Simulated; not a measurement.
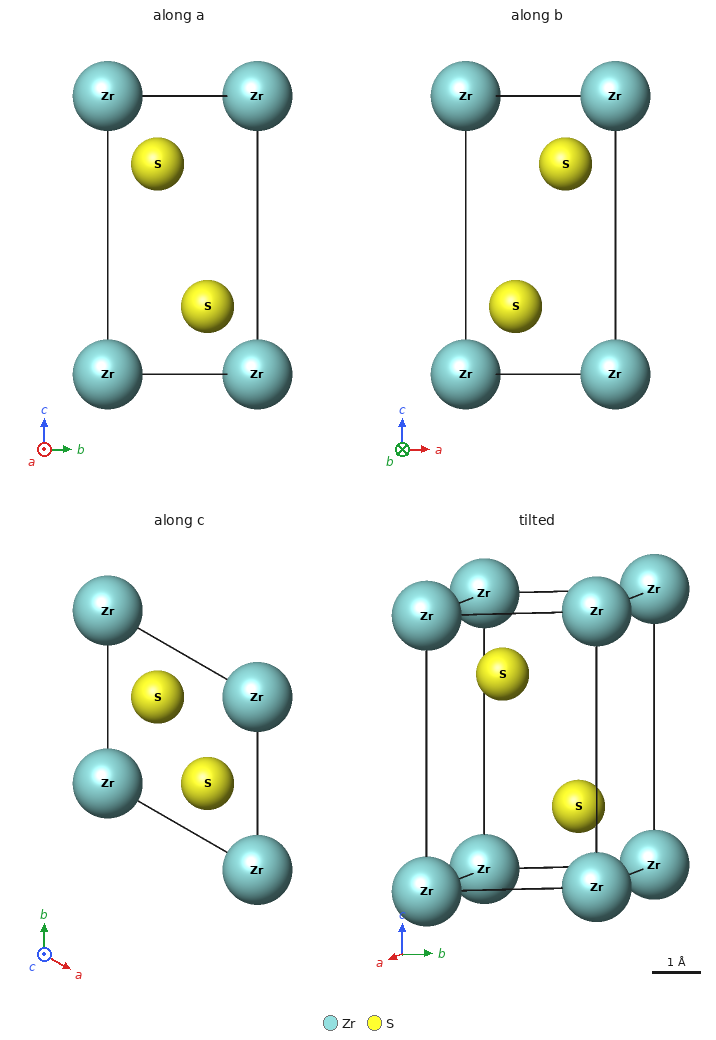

Crystal structure, spheres-only style, seen along the a axis, along the b axis, along the c axis and slightly off an axis. Atoms at the boundary of the conventional unit cell (the box) are drawn once for each face, edge or corner they touch.

Lattice parameters: a = 3.6744 Å, b = 3.6744 Å, c = 5.9154 Å, α = 90.000°, β = 90.000°, γ = 120.000°.

### Put the structure into a CIF with its space group and independent sites, with free fractional coordinates to two decimals.

```cif
data_structure
_symmetry_space_group_name_H-M 'P -3 m 1'
_symmetry_Int_Tables_number 164
_cell_length_a 3.6744
_cell_length_b 3.6744
_cell_length_c 5.9154
_cell_angle_alpha 90.000
_cell_angle_beta 90.000
_cell_angle_gamma 120.000
_cell_volume 69.17
loop_
_atom_site_label
_atom_site_type_symbol
_atom_site_symmetry_multiplicity
_atom_site_Wyckoff_symbol
_atom_site_fract_x
_atom_site_fract_y
_atom_site_fract_z
_atom_site_occupancy
Zr1 Zr 1 a 0.00 0.00 0.00 1
S1 S 2 d 0.3333 0.6667 0.24 1
```

It goes back to a structure type filled with these elements by a generator (whether the compound takes this form wasn't checked). The cell was then strained or its atoms displaced on purpose. It went into a calculation with the program.

The run behind this (3 atoms in its input) took 88 s of wall time on 2 threads of AMD EPYC 7R13 (Zen 3), with a peak memory of 1.5 GiB. Command: `dft run input.yaml --threads 2 --pin off --max-ram 20275MiB --backend cpu --events-out ev --progress --plain --runs-dir out`. The host was shared, so the time is rough. The program was a development build.
